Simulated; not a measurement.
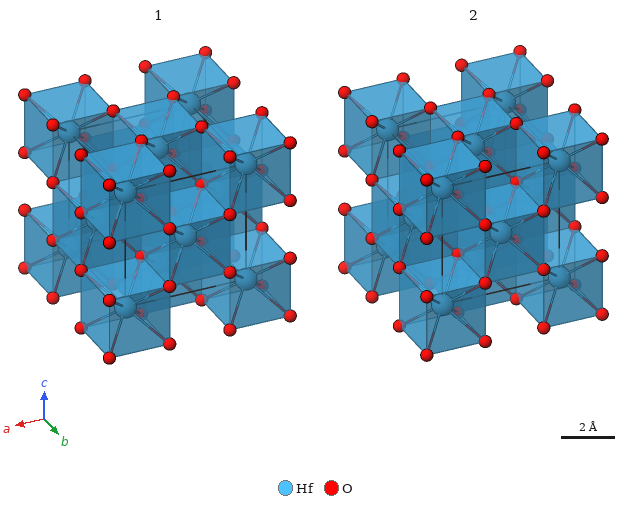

Two geometries of crystalline HfO₂ (built on the fluorite type) at its r2SCAN-relaxed geometry: one is the relaxed structure, the other was perturbed away from it. A polyhedral model of the conventional cell (4 times the calculation's cell), seen from a free direction. Lengths and directions refer to the drawn axes.

Computed with DFT, r2SCAN, plane waves, PAW. Settings: plane-wave cutoff 500 eV; k-point mesh 8 × 8 × 8; occupations fixed; no spin polarisation.

Which is the distorted one, and what does the distortion cost?

Answer. Structure 2 is the perturbed one. The cell is strained by +1.2 % along c and −3.0 % across it (volume −4.8 %). The atoms and the free axis were relaxed with r2SCAN under that strain, and this is a single point on that geometry. Among the bonded contacts that change: Hf–O 2.190 → 2.156 Å. The space group (tolerance 0.01 Å) goes from Fm-3m (No. 225) to I4/mmm (No. 139). It costs 42.9 meV per atom. The pressure goes from 0.0 to 14.8 GPa. The principal stresses (compression positive) are 0.0 GPa along c and 22.2 GPa across it. All forces vanish by symmetry.

Of two timed runs behind this (r2SCAN single point; inputs of 3 atoms), the shorter took 1.7 s of wall time and the longer 2.4 s, on 2 threads of AMD EPYC 7R13 (Zen 3). Launch command: `dft run input.yaml --threads 2 --pin off --max-ram 20275MiB --backend cpu --events-out ev --progress --plain --runs-dir out`. The hosts were shared, so the times are rough. The program was a development build.
